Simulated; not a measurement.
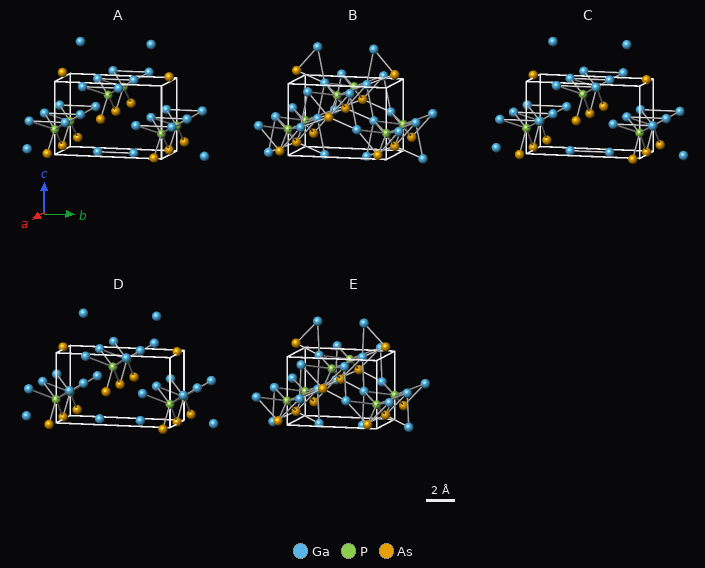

5 geometries from one relaxation of crystalline Ga2AsP (a generated structure, set up in Amm2) (coarse preliminary run), in shuffled order. Style: ball-and-stick. Shown: the conventional cell (2 times the calculation's cell), slightly off an axis. Lengths and directions refer to the drawn axes.

Method: DFT PBE, scalar-relativistic, plane waves, PAW. Settings: plane-wave cutoff 420 eV; k-point mesh 4 × 4 × 4; occupations gaussian; smearing width 0.1 eV; no spin polarisation; cell and atoms relaxed; force threshold 0.04 eV/Å; at most 70 steps.

Question: Order the frames from highest to lowest energy.

Answer: E, B, A, C, D. They are steps 0, 2, 4, 6, 14, at +1575 meV per atom, +528 meV per atom, +146 meV per atom, +51.3 meV per atom relative to the last. After 12 accepted moves (14 points after the start) the energy has fallen by 1575 meV per atom. The largest force component goes from 7.5 to 0.034 eV/Å. The pressure goes from 26.68 to 0.02 GPa. At 2 points the geometry stayed and the basis and grid were re-selected for the new cell (energy shift of 16.2 meV per atom at most each time). The largest moves relative to the cell, 0.63 Å, are those of Ga atoms. Largest moves by element: Ga 0.63 Å, As 0.52 Å, P 0.11 Å. Cell: a 4.912 → 3.820 Å (−22.2 %), b 6.884 → 8.752 Å (+27.1 %), c 5.096 → 5.236 Å (+2.8 %). Volume +1.6 %. Some distances before and after: As–Ga 1.967 → 2.811 Å, As–Ga 2.386 → 3.028 Å, Ga–P 3.020 → 2.667 Å, Ga–Ga 2.551 → 2.900 Å. Bonds break: As–Ga (1.97 → 2.81 Å). Bond angles that change, for instance: As–P–As 130.2° → 100.6°, P–As–P 130.2° → 100.6°. The space group stays Amm2 (No. 38). Cost: 88 s on 1 thread of Intel(R) Xeon(R) Platinum 8259CL CPU @ 2.50GHz (Skylake/Cascade Lake), with other jobs on the host, peak memory 0.42 GiB.
